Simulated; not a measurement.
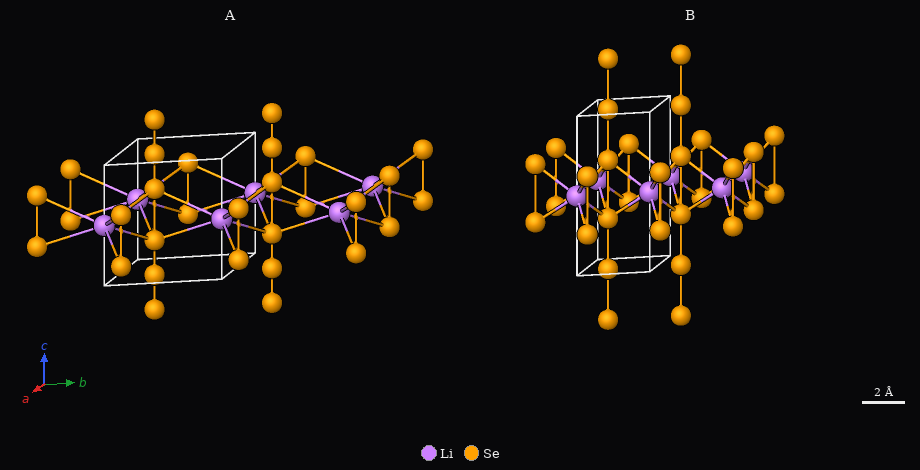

Two geometries of solid LiSe3 (a generated structure, set up in P-6m2) (coarse preliminary run), drawn at one scale. One is the start of a relaxation, the other its converged end. The picture is a ball-and-stick view of the cell of the calculation, repeated 1 × 2 × 1 with one cell outlined, seen slightly off an axis.

The calculation used DFT PBE, scalar-relativistic, plane waves, PAW. (plane-wave cutoff 420 eV; k-point mesh 3 × 3 × 4; occupations gaussian; smearing width 0.1 eV; no spin polarisation; cell and atoms relaxed; force threshold 0.04 eV/Å; at most 70 steps)

Which one is relaxed?

Structure B is the relaxed one. The largest moves relative to the cell, 0.24 Å, are those of Se atoms. Li stays in place. The volume changes by −49.2 %, with a = b 5.838 → 3.616 Å (−38.1 %), c 5.966 → 7.899 Å (+32.4 %). Some distances before and after: Li–Se 3.602 → 2.537 Å, Se–Se 1.713 → 2.509 Å, Se–Se 2.541 → 2.882 Å. The space group stays P-6m2 (No. 187). Over 14 accepted moves (18 points after the start) the energy falls by 3905 meV per atom. The largest force component goes from 28 to 0.0064 eV/Å. Pressure: 32.54 GPa at the start and 0.10 GPa at the end. The line search rejected the trial steps at points 12, 14 of the run, counted from 0. At 2 points the geometry stayed and the basis and grid were re-selected for the new cell (energy shift of 11.4 meV per atom at most each time). Cost: 74 s on 1 thread of AMD EPYC 7B13 (Zen 3), with other jobs on the host, peak memory 0.44 GiB.
